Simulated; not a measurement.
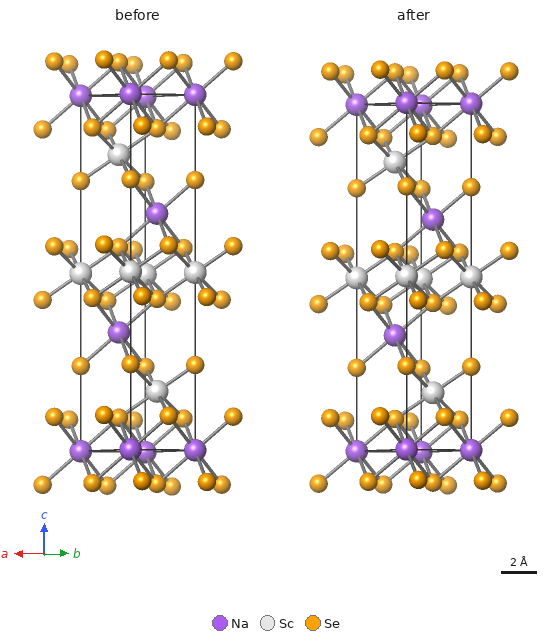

Left: crystalline NaScSe₂ (a generated structure, set up in R-3m) at its r2SCAN-relaxed geometry. Right: the same structure after one change, at the same scale. A ball-and-stick model of the conventional cell (3 times the calculation's cell), seen from a free direction. Lengths and directions refer to the drawn axes.

Theory: DFT, r2SCAN, plane waves, PAW. Set-up: plane-wave cutoff 500 eV; k-point mesh 8 × 8 × 8; occupations fixed; no spin polarisation.

Question: What distinguishes the right structure from the left one?

Answer: The cell is strained by −2.5 % along c and none across it (volume −2.5 %). The atoms were relaxed with r2SCAN under that strain, and this is a single point on that geometry.

Question: How do the computed properties respond?

Answer: The energy rises by 3.4 meV per atom. The pressure goes from 0.0 to 1.1 GPa. The principal stresses (compression positive) are 1.9 GPa along c and 0.7 GPa across it. The forces stay under 0.01 eV/Å. Near-neighbour distances before and after: Na–Se 2.976 → 2.932 Å, Sc–Se 2.724 → 2.715 Å. The space group stays R-3m (No. 166).

Run times: of two timed runs behind this (r2SCAN single point; inputs of 4 atoms), the shorter needed 27 s of wall time and the longer 31 s, on 2 threads of Arm Neoverse N1. Launch command: `dft run input.yaml --threads 2 --pin off --max-ram 2211MiB --backend cpu --events-out ev --progress --plain --runs-dir out`. The hosts were shared, and the program was a development build.
